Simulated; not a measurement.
# ZnO: what the fields show

```xyz
4
Lattice="2.9813 0.0000 0.0000 0.0000 4.7938 0.0000 0.0000 0.0000 2.7198" Properties=species:S:1:pos:R:3 pbc="T T T"
Zn    0.0000    0.0000    0.0000
Zn    1.4906    2.3969    0.0000
O     0.0000    2.3969    1.3599
O     1.4906    0.0000    1.3599
```

Space group Cmmm; a generated structure, not necessarily the stable one.

Theory: Kohn-Sham DFT of a periodic cell, RPBE with D3(BJ), built-in PAW.

The density is the valence pseudo-density of a PAW calculation; it isn't the true density close to the nuclei.

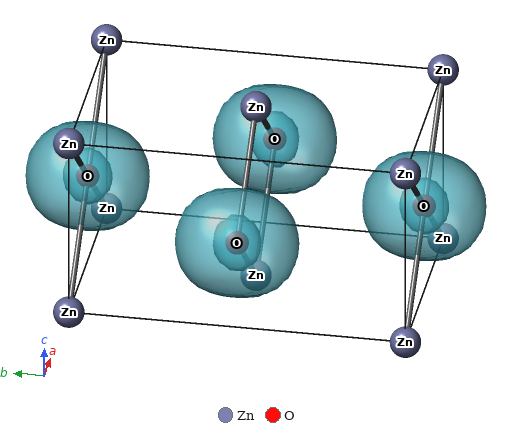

Figure 1. Isosurface of the electron localisation function at 0.7 (cyan), seen at an oblique angle. Core shells and regions of very low density are left out. Sticks mark near contacts.

### What do the ELF domains correspond to?

At this value the surface marks out two regions wrapped around O (the valence shell of each), counted in one cell of 4 atoms. Regions shared between cells count once. Along the contacts the grid gives the following. Zn–O (2.02 Å): the ELF peaks at about 0.80 in the valence shell of O, 0.6 Å from its nucleus, and is about 0.20 at the midpoint: no shared electron pair shows on this line.

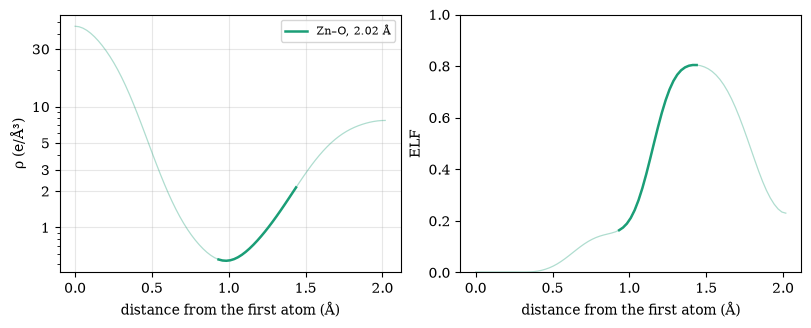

Figure 2. Valence charge density (pseudo) and electron localisation function along straight lines between neighbouring atoms. Thin, pale parts lie inside the atomic spheres.

### What can be read from the curves?

Zn–O (2.02 Å): ρ at the midpoint is about 0.53 e/Å³; the ELF peaks at about 0.80 in the valence shell of O, 0.6 Å from its nucleus, and is about 0.20 at the midpoint: no localised pair shows between them.

Time and hardware: the RPBE+D3(BJ) cell relaxation behind this (2 atoms in its input) needed 36 s of wall time on 2 threads of Intel Xeon at 2.7 GHz, with a peak memory of 0.41 GiB. Command: `dft run input.yaml --threads 2 --pin off --max-ram 5632MiB --backend cpu --events-out ev --progress --plain --runs-dir out`. The host was shared, and the program was a development build.
